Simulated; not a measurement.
# Run report: TaN, geometry relaxation (part 2 of 2)

TaN (2 atoms in the cell); DFT, PBE, PAW with the program's default frozen-core files, scalar-relativistic, no spin polarisation; cutoff 420 eV, 14×14×14 k-mesh, Fermi–Dirac smearing of 0.08 eV. The structure was built on a prototype by a generator; it need not be a known phase. Its volume is 0.93 times that of the source entry. It belongs to a series of runs on one base structure; here: CsCl relaxed under pressure, PAW files.

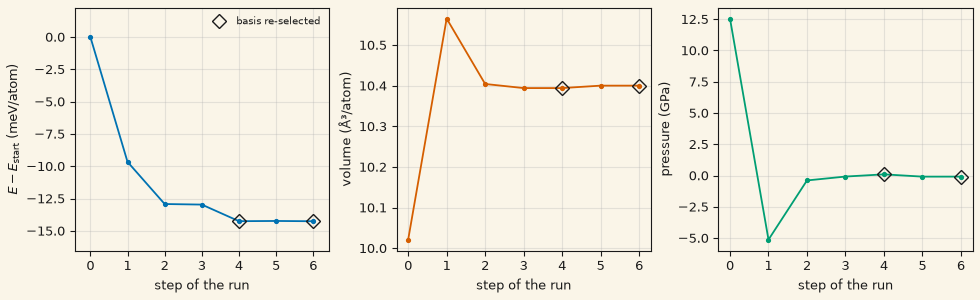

*Progress of the relaxation, step by step (the first geometry is step 0 here and step 1 in the log).*

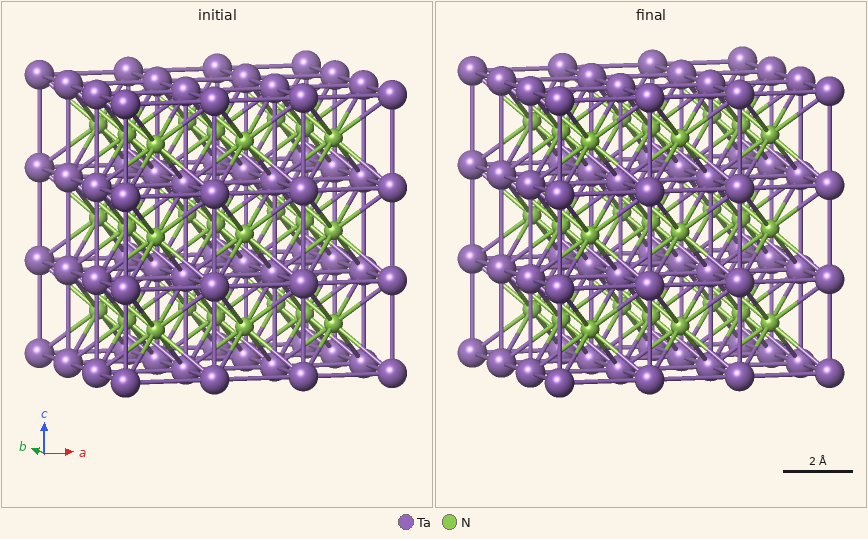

*Before (left) and after (right) the relaxation, at one scale (ball-and-stick view of the cell of the calculation, repeated 3 × 3 × 3, seen slightly off an axis).*

No atom moves by more than 0.005 Å relative to the cell. Cell: a = b = c 2.716 → 2.750 Å (+1.2 %). Volume +3.8 %. Distances before and after: Ta1–Ta1 2.716 → 2.750 Å, Ta1–N2 2.352 → 2.382 Å. The space group stays Pm-3m (No. 221). After 4 geometry steps the energy has fallen by 14.2 meV per atom. All forces vanish by symmetry, so only the cell relaxes. The pressure goes from 12.55 to −0.09 GPa. The energy change given includes the shifts at the re-selections in mid-walk, which come without any move. A last SCF at the same geometry on a re-selected plane-wave basis shifts the energy by next to nothing (0.0 meV per atom). (Atoms are counted from 1 in the order of the input.)

```
basis re-selected at this cell: Δ(F+E_penalty+E_count) = -4.272e-5 eV, ΔP = +0.001 GPa vs the last step (what re-selecting the basis moved, of the pressure what is left beyond the Pulay correction that the steps carried, after the strain that the cell walked since its last selection, with what the two solves' SCF thresholds leave and, on support functions, any second-order correction that the steps lacked; it is no measure of the basis error at this ecutwfc). This SCF's stress stands 3.14e-3 GPa from its target on what of the cell is left free (relax.cell.stress_tol is 3.00e-2 GPa) and its largest allowed force component is 4.34e-30 eV/Å (relax.f_tol is 5.00e-3 eV/Å): within both
SCF converged after 8 iterations
Free energy (F): -10316.946227 eV
Harris-Foulkes:  -10316.946227 eV  (|F-HF|=1.09e-11)
Internal energy: -10316.943269 eV  (E = F + TS)
E sigma→0 (E₀):  -10316.944748 eV
Entropy (-TS):   -0.002958 eV (-1.479 meV/atom)
Fermi energy:    21.752551 eV
--- Per-component energies (eV) ---
  E_band       = -33.398578
  E_kinetic    = 499.445428
  E_local      = -539.346503  (includes V_loc(G=0)·N_el)
  E_nonlocal   = 60.525174
  E_hartree    = 180.383131
  E_xc         = -279.926367
  E_vxc        = -282.389987  (∫ρ·V_xc dr)
  E_paw        = -8524.067759  (= ΣΔE_a)
  E_vpaw       = -132.399253  (= ΣTr[D̂ρ^β])
  E_aug_tail   = 0.000300  (compensation charges beyond the density's cutoff)
  E_ewald      = -1713.956675
  E_smearing   = -0.002958  (= −TS)
  E_closure    = 0.000000  (closes the sum)
  Σ components = -10316.946227   (vs F -10316.946227, Δ=0.00e0)
--- Forces (eV/Å), atoms counted from 1 ---
  atom   1  Ta    -0.00000000    -0.00000000     0.00000000
  atom   2  N     -0.00000000     0.00000000     0.00000000
  max |Σ_I F_I| component: 1.24e-29 eV/Å
--- Stress (GPa, compression-positive) ---
       -0.087860      -0.000000       0.000000
       -0.000000      -0.087860       0.000000
        0.000000       0.000000      -0.087860
  P = ⅓ Tr σ = -0.0879 GPa (-0.879 kbar)
--- Band table (eV; the first three rows and the last of 120) ---
  k-point 0: bands = ["-47.4331", "-13.4676", "-13.4676", "-13.4676", "3.4507", "16.9266", "16.9266", "19.0109", "19.0109", "19.0109", "23.9105", "25.5954", "25.5954"]
  k-point 1: bands = ["-47.4288", "-13.5359", "-13.4616", "-13.4616", "3.5544", "16.7715", "16.9766", "18.9039", "18.9039", "19.0140", "24.2721", "25.6222", "25.6519"]
  k-point 2: bands = ["-47.4170", "-13.7235", "-13.4449", "-13.4449", "3.8513", "16.1083", "17.1207", "18.6121", "18.6121", "19.4502", "25.1137", "25.6976", "25.8120"]
  k-point 119: bands = ["-47.1836", "-14.3220", "-14.3220", "-14.3220", "7.5220", "12.7201", "12.7201", "12.7201", "27.7761", "27.7761", "27.7761", "28.7511", "28.7511"]
--- Relaxed structure (5 steps of the walk, 5 accepted, 2 SCFs on fresh bases) ---
  F+E_penalty+E_count = -10316.94622745 eV   max|allowed force component| = 4.339e-30 eV/Å   (the final SCF, on the basis selected at the relaxed cell)
  cell:  # Å, volume = 20.8002 Å³
    - [2.750147192094951, 5.476863279351201e-34, 9.609587951682145e-34]
    - [3.4105009431857303e-35, 2.750147192094951, 6.419766481290786e-35]
    - [1.0893541247940303e-33, 6.419766481290786e-35, 2.750147192094951]
  atoms:
    - { symbol: Ta, position: [4.726803588084464e-35, -9.601319788296249e-36, -2.9542522425524544e-36] }
    - { symbol: N, position: [0.49999999999999994, 0.49999999999999994, 0.49999999999999994] }
```

File rho_z.tsv
```
# z_ang	rho[e/angstrom^3]
# format = dft-planar-average/11
# lattice	2.750147192	0.000000000	0.000000000
# lattice	0.000000000	2.750147192	0.000000000
# lattice	0.000000000	0.000000000	2.750147192
# sites	2
# site	73	0.000000000	-0.000000000	-0.000000000
# site	7	1.375073596	1.375073596	1.375073596
0.000000	1.289153e0
0.137507	1.256906e0
0.275015	1.156114e0
0.412522	9.933640e-1
0.550029	8.087991e-1
0.687537	6.639322e-1
0.825044	6.052828e-1
0.962552	6.381322e-1
1.100059	7.146261e-1
1.237566	7.745444e-1
1.375074	7.949610e-1
1.512581	7.745444e-1
1.650088	7.146261e-1
1.787596	6.381322e-1
1.925103	6.052828e-1
2.062610	6.639322e-1
2.200118	8.087991e-1
2.337625	9.933640e-1
2.475132	1.156114e0
2.612640	1.256906e0
```

File v_z.tsv
```
# z_ang	v_es[eV]	v_tot[eV]
# format = dft-planar-average/11
# xc	pbe
# density_cutoff_ev	1680
# datasets	Ta=:simpson_from_first_knot:soft	N=:simpson_from_first_knot:soft
# lattice	2.750147192	0.000000000	0.000000000
# lattice	0.000000000	2.750147192	0.000000000
# lattice	0.000000000	0.000000000	2.750147192
# sites	2
# site	73	0.000000000	-0.000000000	-0.000000000
# site	7	1.375073596	1.375073596	1.375073596
0.000000	-2.390332e-1	-1.577728e1
0.137507	4.678612e-1	-1.490017e1
0.275015	2.459383e0	-1.248016e1
0.412522	5.306446e0	-9.007306e0
0.550029	8.457911e0	-5.158085e0
0.687537	1.109873e1	-1.966380e0
0.825044	1.248699e1	-3.212171e-1
0.962552	1.270292e1	-1.158128e-1
1.100059	1.214924e1	-8.299427e-1
1.237566	1.141065e1	-1.744312e0
1.375074	1.109494e1	-2.122148e0
1.512581	1.141065e1	-1.744312e0
1.650088	1.214924e1	-8.299427e-1
1.787596	1.270292e1	-1.158128e-1
1.925103	1.248699e1	-3.212171e-1
2.062610	1.109873e1	-1.966380e0
2.200118	8.457911e0	-5.158085e0
2.337625	5.306446e0	-9.007306e0
2.475132	2.459383e0	-1.248016e1
2.612640	4.678612e-1	-1.490017e1
```

Trajectory as extended XYZ (Å, eV, eV/Å), 7 frames, from step=1 to step=7
```
2
Lattice="2.7163 0.0000 0.0000 0.0000 2.7163 0.0000 0.0000 0.0000 2.7163" Properties=species:S:1:pos:R:3:forces:R:3 step=1 energy=-10316.91771 pressure_GPa=12.55
Ta    0.0000    0.0000    0.0000    0.0000   0.0000   0.0000
N     1.3582    1.3582    1.3582    0.0000   0.0000   0.0000
2
Lattice="2.7646 0.0000 0.0000 0.0000 2.7646 0.0000 0.0000 0.0000 2.7646" Properties=species:S:1:pos:R:3:forces:R:3 step=2 energy=-10316.93704 pressure_GPa=-5.13
Ta    0.0000    0.0000    0.0000    0.0000   0.0000   0.0000
N     1.3823    1.3823    1.3823    0.0000   0.0000   0.0000
2
Lattice="2.7505 0.0000 0.0000 0.0000 2.7505 0.0000 0.0000 0.0000 2.7505" Properties=species:S:1:pos:R:3:forces:R:3 step=3 energy=-10316.94356 pressure_GPa=-0.39
Ta    0.0000    0.0000    0.0000    0.0000   0.0000   0.0000
N     1.3753    1.3753    1.3753    0.0000   0.0000   0.0000
2
Lattice="2.7496 0.0000 0.0000 0.0000 2.7496 0.0000 0.0000 0.0000 2.7496" Properties=species:S:1:pos:R:3:forces:R:3 step=4 energy=-10316.94365 pressure_GPa=-0.08
Ta    0.0000    0.0000    0.0000    0.0000   0.0000   0.0000
N     1.3748    1.3748    1.3748    0.0000   0.0000   0.0000
2
Lattice="2.7496 0.0000 0.0000 0.0000 2.7496 0.0000 0.0000 0.0000 2.7496" Properties=species:S:1:pos:R:3:forces:R:3 step=5 energy=-10316.94622 pressure_GPa=0.09
Ta    0.0000    0.0000    0.0000    0.0000   0.0000   0.0000
N     1.3748    1.3748    1.3748    0.0000   0.0000   0.0000
2
Lattice="2.7501 0.0000 0.0000 0.0000 2.7501 0.0000 0.0000 0.0000 2.7501" Properties=species:S:1:pos:R:3:forces:R:3 step=6 energy=-10316.94619 pressure_GPa=-0.09
Ta    0.0000    0.0000    0.0000    0.0000   0.0000   0.0000
N     1.3751    1.3751    1.3751    0.0000   0.0000   0.0000
2
Lattice="2.7501 0.0000 0.0000 0.0000 2.7501 0.0000 0.0000 0.0000 2.7501" Properties=species:S:1:pos:R:3:forces:R:3 step=7 energy=-10316.94623 pressure_GPa=-0.09
Ta    0.0000    0.0000    0.0000    0.0000   0.0000   0.0000
N     1.3751    1.3751    1.3751    0.0000   0.0000   0.0000
```

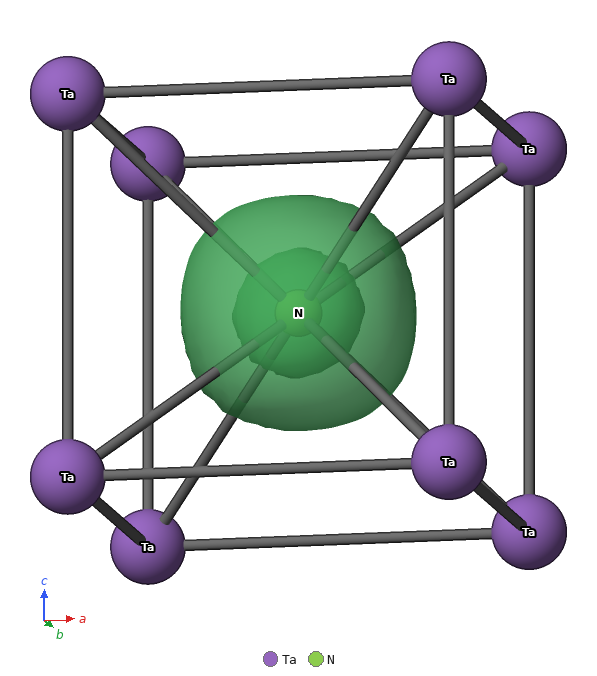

*Isosurface of the ELF at 0.7 (green), seen at an oblique angle. Core shells and regions of very low density are left out. Sticks mark near contacts. The outline is the cell set on symmetry axes.*

Along the contacts the grid gives the following. Ta–N (2.38 Å): the ELF is about 0.15 at the midpoint (a polar contact without a shared pair, in a metal). Ta–Ta (2.75 Å): the ELF is about 0.45 at the midpoint (no localised pair between them). The plotted fields are those of the smooth pseudo-waves, so they aren't physical inside the PAW spheres.

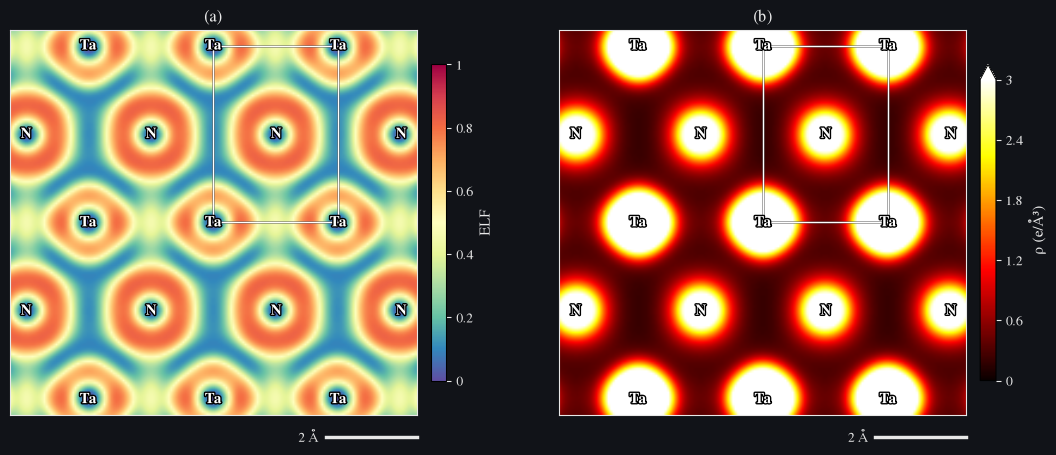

*(a) electron localisation function; (b) valence charge density (pseudo) on the (101) plane of the conventional cell.*

The section cuts through Ta and N sites. Ta–N (2.38 Å): the density is about 0.39 e/Å³ at the midpoint; the ELF is about 0.15 at the midpoint (a polar contact without a shared pair, in a metal). Ta–Ta (2.75 Å): the density is about 0.41 e/Å³ at the midpoint; the ELF is about 0.45 at the midpoint; no shared electron pair. Away from the nuclei the density in this plane falls to 0.21 e/Å³ at its lowest. The strong features right at Ta lie inside the PAW spheres (semicore, d or f shells) and say nothing about bonding.

This output came from the following input.

Input
```yaml
crystal:
  lattice:
    - [2.7163246205, 0.0, 0.0]
    - [0.0, 2.7163246205, 0.0]
    - [0.0, 0.0, 2.7163246205]
  atoms:
    - { symbol: Ta, position: [0.0, 0.0, 0.0] }
    - { symbol: "N", position: [0.5, 0.5, 0.5] }
kpoints:
  mp_grid: { grid: [14, 14, 14] }
scf:
  occupations: { method: fermi_dirac, width: 0.08 }
hamiltonian:
  xc: pbe
  pseudopotentials: { kind: paw }
output:
  forces: true
  stress: true
  eigenvalues: true
  write_density: true
  write_potential: true
  elf: true
  volumetric_format: npy
relax:
  f_tol: 0.005
  max_steps: 40
  cell: { p_target: -0.091, stress_tol: 0.03 }
```

Command:
```bash
dft run input.yaml --threads 1 --pin off --max-ram 3584MiB --backend cpu --events-out ev --progress --plain --runs-dir out
```

Results in brief

```tsv
quantity	value
outcome	converged
space group (tolerance 0.01 Å)	Pm-3m (221)
electrons treated	18
free energy	−10316.9462 eV
Fermi energy	21.753 eV
pressure	−0.09 GPa
final volume	20.80 Å³
largest force (length of the vector) at the end	under 0.001 eV/Å
final cell	a = 2.750 Å, b = 2.750 Å, c = 2.750 Å, α = 90.00°, β = 90.00°, γ = 90.00°
hardware	1 thread of AMD EPYC (Zen 5), 64 GiB of memory available, shared host
wall time	5.7 s
peak memory	0.41 GiB
```

Notes

Spin–orbit coupling is left out, which matters for Ta.
